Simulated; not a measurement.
```cif
data_structure
_symmetry_space_group_name_H-M 'P 1'
_symmetry_Int_Tables_number 1
_cell_length_a 2.5560
_cell_length_b 2.5560
_cell_length_c 69.7140
_cell_angle_alpha 90.000
_cell_angle_beta 90.000
_cell_angle_gamma 120.000
_cell_volume 394.43
loop_
_atom_site_label
_atom_site_type_symbol
_atom_site_fract_x
_atom_site_fract_y
_atom_site_fract_z
_atom_site_occupancy
Cu1 Cu 0.00000 0.00000 0.11475 1
Cu2 Cu 0.33333 0.66667 0.14469 1
Cu3 Cu 0.66667 0.33333 0.17463 1
Cu4 Cu 0.00000 0.00000 0.20456 1
Cu5 Cu 0.33333 0.66667 0.23450 1
Cu6 Cu 0.66667 0.33333 0.26444 1
Cu7 Cu 0.00000 0.00000 0.29437 1
Cu8 Cu 0.33333 0.66667 0.32431 1
Cu9 Cu 0.66667 0.33333 0.35425 1
Cu10 Cu 0.00000 0.00000 0.38418 1
Cu11 Cu 0.33333 0.66667 0.41412 1
Cu12 Cu 0.66667 0.33333 0.44406 1
```

Computed without spin polarisation.

Level of theory: DFT LDA, scalar-relativistic, plane waves, PAW.

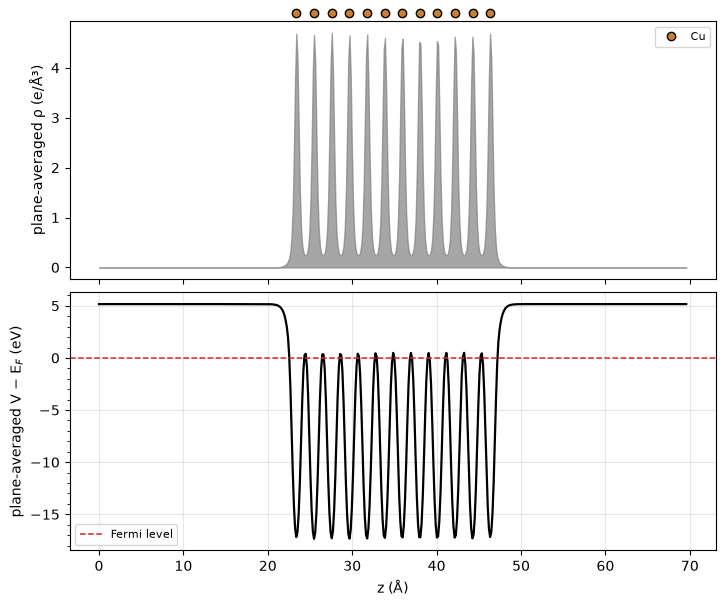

Cu (slab). Plane average of the electrostatic potential (local pseudopotential plus Hartree) felt by an electron and of the valence electron density across the slab. Circles mark the heights of the atoms.

In a PAW calculation such maps are meaningful between the atoms, not at the nuclei.

> How far below the vacuum level is the Fermi level?

The potential is flat in the vacuum, 5.16 eV above the Fermi level; this is the work function, the same on both faces.

> How thick is the slab, and how wide the vacuum?

The outermost nuclei are 23.0 Å apart, in 12 atomic planes; the rest of the cell's height, 46.8 Å, is vacuum.

The LDA single point behind this (12 atoms in its input) took 31 s of wall time on 8 threads of Arm Neoverse V2, with a peak memory of 3.1 GiB. Launch command: `dft run input.yaml --threads 8 --pin off --max-ram 28672MiB --backend cpu --events-out ev --progress --plain --runs-dir out`. The host was shared with other jobs. The program was a development build.
